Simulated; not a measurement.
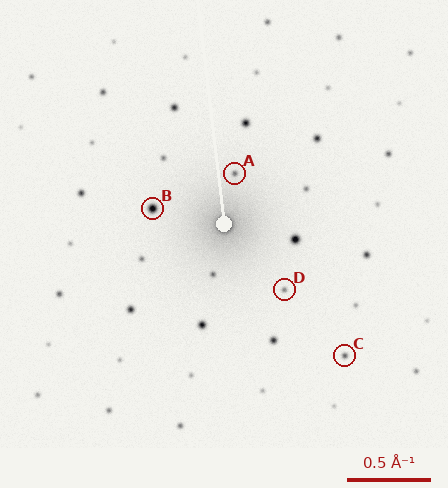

Kinematic zone-axis pattern, calculated for 200 keV electrons with B = 0.5 Å². The zone axis points towards the electron source and the pattern is seen from the source side.

Crystal: ScRu, space group Pm-3m (No. 221), a = 3.21 Å. Structure: the input geometry of an electronic-structure calculation (not necessarily at equilibrium).

```csv
atom,site,symmetry,x,y,z
Sc,1a,m-3m,0.0000,0.0000,0.0000
Ru,1b,m-3m,0.5000,0.5000,0.5000
```

Spot A is indexed 0 0 -1 and spot B -1 1 0.

**Give hkl for C, D.**

C = −2A − 2B = 2 -2 2 (d = 0.928 Å). D = −A − B = 1 -1 1 (d = 1.855 Å).

**Give [uvw].**

The cross product of A and B is parallel to [110]; every spot obeys hu + kv + lw = 0.

Timing: the PBEsol single point behind this (2 atoms in its input) took 0.43 s of wall time on 4 threads (processor not recorded). The program was a development build.
